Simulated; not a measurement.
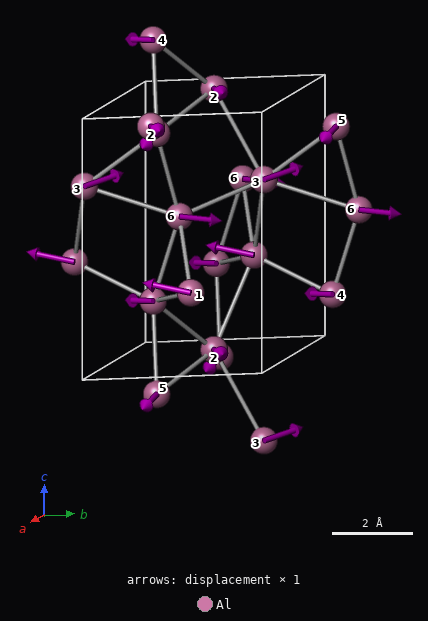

This is a relaxation of crystalline Al (a generated structure, set up in P3_2) (coarse preliminary run). The starting structure is drawn; purple arrows show the displacements (the part carried along by the change of the cell is left out), at their true length.

A ball-and-stick model of the cell of the calculation, seen slightly off an axis.

Method: DFT PBE, scalar-relativistic, plane waves, PAW. (plane-wave cutoff 420 eV; k-point mesh 6 × 6 × 4; occupations gaussian; smearing width 0.1 eV; no spin polarisation; cell and atoms relaxed; force threshold 0.04 eV/Å; at most 70 steps)

Q: What happened in the run?

A: The largest moves relative to the cell, 1.32 Å, are those of Al1, Al2 and Al3. Al1 goes roughly along [−1 −2 0]. Cell: a = b 4.590 → 4.599 Å (+0.2 %), c 6.749 → 5.515 Å (−18.3 %). Volume −18.0 %. Some distances before and after: Al1–Al6 5.184 → 2.816 Å, Al1–Al5 4.162 → 2.760 Å, Al4–Al5 2.361 → 3.221 Å, Al1–Al5 (another image) 3.433 → 2.756 Å. Bond angles that change, for instance: Al1–Al6–Al3 114.2° → 179.9°, Al5–Al3–Al6 133.0° → 70.2°, Al1–Al6–Al3 112.0° → 70.4°. The space group (tolerance 0.01 Å) goes from P3_2 (No. 145) to P3_221 (No. 154). After 15 accepted moves (18 points after the start) the energy has fallen by 3.404 eV per cell of the calculation. Largest force component: 1.2 eV/Å at the start, 0.0078 eV/Å at the end. The pressure goes from 12.04 to −0.07 GPa. The line search rejected the trial steps at points 10, 15 of the run, counted from 0. The SCF was repeated once at an unchanged geometry on a basis and grid sized afresh for the cell, which shifted the energy by 1.9 meV per cell of the calculation at most. The run took 2.8 min on 1 thread of Intel(R) Xeon(R) Processor @ 2.50GHz (Skylake/Cascade Lake) (shared host), peak memory 0.38 GiB.
